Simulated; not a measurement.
Cd3HgTe4: band-structure calculation (part 2 of 2)

Cd3HgTe4 (P-43m, 8 atoms in the cell); DFT r2SCAN, scalar-relativistic, plane waves, PAW, no spin polarisation; cutoff 500 eV, 6×6×6 k-mesh, Gaussian smearing of 0.01 eV. The structure was made by a generator, so it may or may not be a known phase.

Geometry of the input (Å; fractional positions):
```
6.6293  0.0000  0.0000
0.0000  6.6293  0.0000
0.0000  0.0000  6.6293
Cd 0.0000  0.5000  0.5000
Cd 0.5000  0.0000  0.5000
Cd 0.5000  0.5000  0.0000
Hg 0.0000  0.0000  0.0000
Te 0.7491  0.7491  0.2509
Te 0.7491  0.2509  0.7491
Te 0.2509  0.7491  0.7491
Te 0.2509  0.2509  0.2509
```

Output, continued:
```
  k-point 1: bands = ["-110.0691", "-98.3667", "-98.3667", "-98.3667", "-58.5189", "-58.5189", "-58.5189", "-58.5185", "-58.5185", "-58.5185", "-58.5185", "-58.5185", "-58.5185", "-57.9167", "-57.9167", "-57.9167", "-30.2762", "-30.2755", "-30.2754", "-30.2754", "-30.2650", "-30.2649", "-30.2647", "-30.2647", "-30.2647", "-30.2644", "-30.2643", "-30.2643", "-30.2456", "-30.2456", "-30.2454", "-30.2454", "-30.2454", "-30.2451", "-30.2451", "-30.2451", "-4.7471", "-4.3063", "-4.2743", "-4.2743", "-1.9110", "-1.9110", "-1.9013", "-1.8260", "-1.8260", "-1.8204", "-1.8021", "-1.7689", "-1.7615", "-1.7180", "-1.7133", "-1.6996", "-1.5005", "-1.4457", "-1.4457", "0.0026", "0.0539", "0.0643", "0.0643", "0.0658", "1.8735", "2.4745", "2.6253", "4.6495", "4.6817", "4.6882", "4.6882", "4.8673", "4.8673", "5.7695", "6.3764", "6.3764", "7.9040", "9.0930", "9.5908", "9.7669", "9.8120", "9.8535", "9.8535", "11.1995", "11.7891", "11.7891", "14.5131", "14.8045", "14.8601", "14.9676", "15.0284", "15.0284", "15.3221", "15.3640", "15.3640", "16.1506"]
  k-point 2: bands = ["-110.0691", "-98.3667", "-98.3667", "-98.3667", "-58.5189", "-58.5189", "-58.5189", "-58.5185", "-58.5185", "-58.5185", "-58.5185", "-58.5185", "-58.5185", "-57.9167", "-57.9167", "-57.9167", "-30.2761", "-30.2756", "-30.2754", "-30.2754", "-30.2649", "-30.2648", "-30.2647", "-30.2646", "-30.2646", "-30.2645", "-30.2644", "-30.2644", "-30.2456", "-30.2455", "-30.2455", "-30.2454", "-30.2454", "-30.2452", "-30.2451", "-30.2451", "-4.6549", "-4.3958", "-4.2749", "-4.2749", "-1.8995", "-1.8995", "-1.8588", "-1.8476", "-1.8476", "-1.8261", "-1.7853", "-1.7685", "-1.7447", "-1.7287", "-1.7141", "-1.7078", "-1.6123", "-1.4345", "-1.4345", "-0.0634", "0.0609", "0.0693", "0.0767", "0.0767", "1.9906", "2.5090", "3.1276", "4.4546", "4.4760", "4.5470", "4.5470", "4.8263", "5.1258", "5.1258", "5.9864", "5.9864", "8.7378", "9.4072", "9.9266", "10.2194", "10.4408", "10.6308", "10.6662", "10.6662", "12.4381", "12.4381", "13.5396", "13.5396", "13.7326", "13.8555", "14.0977", "14.1860", "14.3457", "14.3457", "15.8773", "16.3204"]
  k-point 19: bands = ["-110.0691", "-98.3667", "-98.3667", "-98.3667", "-58.5189", "-58.5189", "-58.5189", "-58.5185", "-58.5185", "-58.5185", "-58.5185", "-58.5185", "-58.5185", "-57.9167", "-57.9167", "-57.9167", "-30.2759", "-30.2756", "-30.2756", "-30.2756", "-30.2648", "-30.2648", "-30.2648", "-30.2648", "-30.2648", "-30.2644", "-30.2644", "-30.2644", "-30.2455", "-30.2455", "-30.2455", "-30.2453", "-30.2453", "-30.2453", "-30.2451", "-30.2451", "-4.4389", "-4.3795", "-4.3795", "-4.3795", "-1.9015", "-1.9015", "-1.9015", "-1.8803", "-1.8803", "-1.7491", "-1.7491", "-1.7491", "-1.7152", "-1.7152", "-1.7152", "-1.5809", "-1.5809", "-1.5809", "-1.4158", "0.0476", "0.0476", "0.0476", "0.0866", "0.0866", "1.7409", "2.3272", "2.3272", "2.3272", "5.7298", "5.7298", "5.7298", "5.7599", "5.7599", "5.9037", "5.9037", "5.9037", "7.7075", "8.6281", "8.6281", "8.6281", "12.0633", "12.0633", "12.0633", "12.1301", "12.1301", "12.1301", "12.2277", "12.2277", "13.7474", "13.8209", "13.8209", "13.8209", "15.0152", "15.3834", "15.3834", "15.3834"]
--- Löwdin populations: 8 sites ---
  site symbol       q [e]
     0     Cd     18.8358
     1     Cd     18.8358
     2     Cd     18.8358
     3     Hg     19.0280
     4     Te     16.9129
     5     Te     16.9129
     6     Te     16.9129
     7     Te     16.9129
  spilling = 0.005646 (of n_electrons = 144.000000)
--- Bader charges: 8 sites ---
  site symbol  charge [e]  shift [e]
     0     Cd      0.6225     0.0007
     1     Cd      0.6226     0.0007
     2     Cd      0.6225     0.0007
     3     Hg      0.2168     0.0000
     4     Te     -0.5211     0.0005
     5     Te     -0.5211     0.0005
     6     Te     -0.5211     0.0005
     7     Te     -0.5211     0.0005
  estimated error of the sums over rays = 3.1e-4 e
```

File bader_charges.tsv:
```
# site	symbol	x_ang	y_ang	z_ang	partial_charge_e	electrons	volume_ang3	relative_density_drop	shared_charge_e	partial_wave_shift_e
# quadrature_error_electrons = 3.1e-4
0	Cd	0.0000	3.3147	3.3147	0.62254	47.37746	25.61	-	0.62254	0.00072
1	Cd	3.3147	0.0000	3.3147	0.62255	47.37745	25.61	-	0.62255	0.00072
2	Cd	3.3147	3.3147	0.0000	0.62255	47.37745	25.61	-	0.62255	0.00072
3	Hg	0.0000	0.0000	0.0000	0.21677	79.78323	31.04	-	0.21677	0.00000
4	Te	4.9657	4.9657	1.6636	-0.52111	52.52111	45.77	-	-0.52111	0.00054
5	Te	4.9657	1.6636	4.9657	-0.52110	52.52110	45.77	-	-0.52110	0.00054
6	Te	1.6636	4.9657	4.9657	-0.52110	52.52110	45.77	-	-0.52110	0.00054
7	Te	1.6636	1.6636	1.6636	-0.52111	52.52111	45.77	-	-0.52111	0.00054
```

File populations.tsv:
```
# site	symbol	l	j	q
# orbitals = lowdin
# n_electrons = 144.000000
# spilling = 0.005646
0	Cd	0_4S	-	1.997119
0	Cd	0_5S	-	0.852876
0	Cd	1_4P	-	5.999392
0	Cd	2_4D	-	9.986440
1	Cd	0_4S	-	1.997119
1	Cd	0_5S	-	0.852876
1	Cd	1_4P	-	5.999392
1	Cd	2_4D	-	9.986440
2	Cd	0_4S	-	1.997119
2	Cd	0_5S	-	0.852876
2	Cd	1_4P	-	5.999392
2	Cd	2_4D	-	9.986440
3	Hg	0_5S	-	1.993305
3	Hg	0_6S	-	1.064065
3	Hg	1_5P	-	5.999213
3	Hg	2_5D	-	9.971446
4	Te	0_5S	-	1.906814
4	Te	1_5P	-	5.006724
4	Te	2_4D	-	9.999321
5	Te	0_5S	-	1.906814
5	Te	1_5P	-	5.006724
5	Te	2_4D	-	9.999321
6	Te	0_5S	-	1.906814
6	Te	1_5P	-	5.006724
6	Te	2_4D	-	9.999321
7	Te	0_5S	-	1.906814
7	Te	1_5P	-	5.006724
7	Te	2_4D	-	9.999321
```

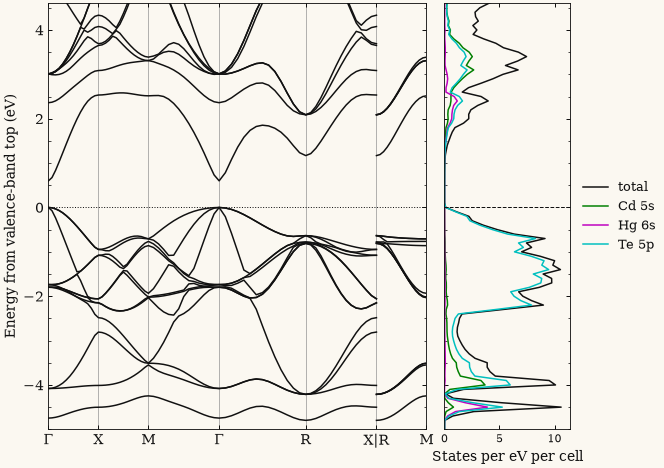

Band structure along Γ–X–M–Γ–R–X|R–M and density of states (projected on Löwdin-orthogonalised atomic shells), with energies from the valence-band top. There is a gap of 0.60 eV on this path, direct, at Γ.

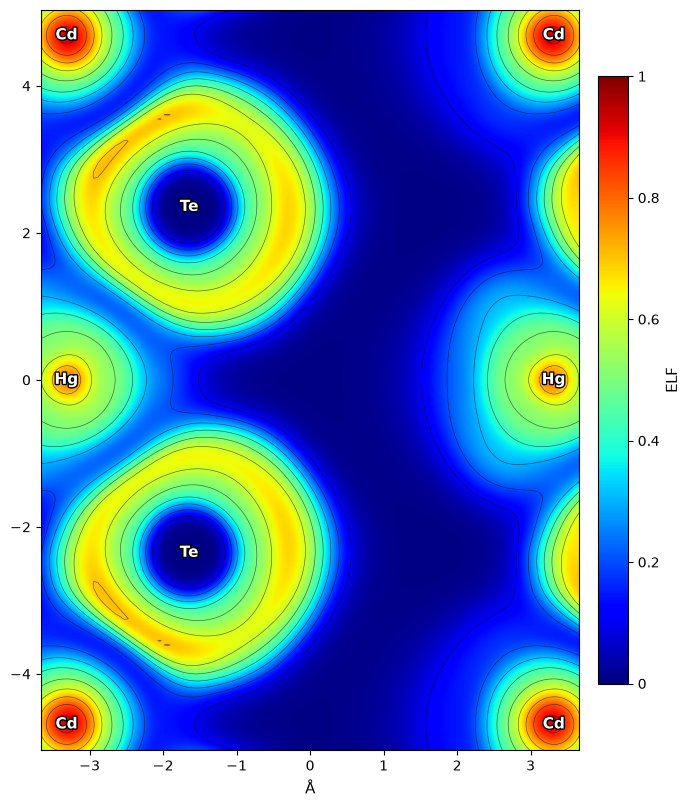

Electron localisation function on the (101̄) plane of the conventional cell. The section cuts through Cd, Hg and Te sites. Cd–Te (2.87 Å): the ELF peaks at about 0.70 in the valence shell of Te, 1.2 Å from its nucleus, and drops to about 0.15 between the two atoms. Hg–Te (2.88 Å): the ELF peaks at about 0.65 in the valence shell of Te, 1.2 Å from its nucleus, and drops to about 0.20 between the two atoms. The strong features right at Cd and Hg lie inside the PAW spheres (semicore, d or f shells) and say nothing about bonding. The plotted fields are those of the smooth pseudo-waves, so they aren't physical inside the PAW spheres.

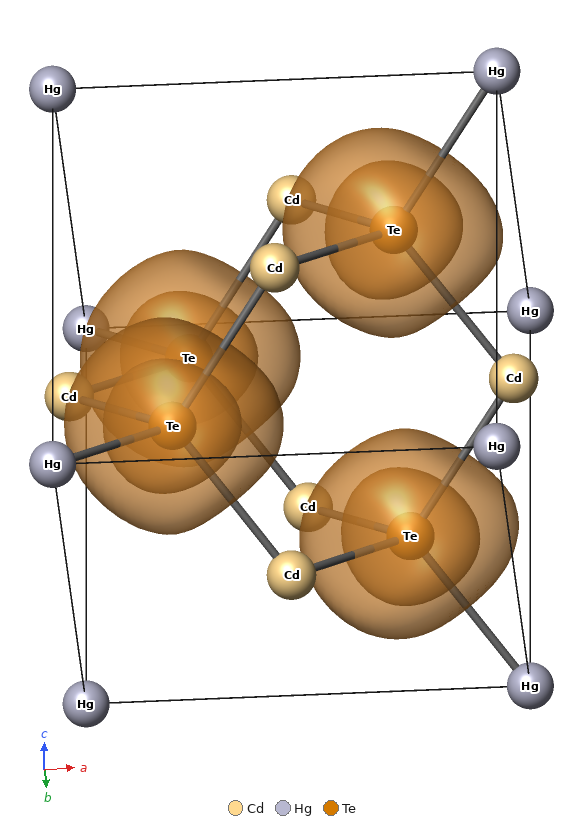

Isosurface of the electron localisation function at 0.55 (orange), seen at an oblique angle. Only the valence region is drawn (cores and ρ < 0.01 e/Å³ removed). Sticks mark near contacts. The outline is the cell set on symmetry axes. Values along some short contacts: Cd–Te (2.87 Å): the ELF peaks at about 0.70 in the valence shell of Te, 1.2 Å from its nucleus, and drops to about 0.15 between the two atoms. Hg–Te (2.88 Å): the ELF peaks at about 0.65 in the valence shell of Te, 1.2 Å from its nucleus, and drops to about 0.20 between the two atoms.

The r2SCAN single point behind this (8 atoms in its input) took 50 s of wall time on 4 threads of AMD EPYC 9R45 (Zen 5), with a peak memory of 2.6 GiB. Launch command: `dft run input.yaml --threads 4 --pin off --max-ram 8192MiB --backend cpu --events-out ev --progress --plain --runs-dir out`. The host was shared, and the program was a development build.
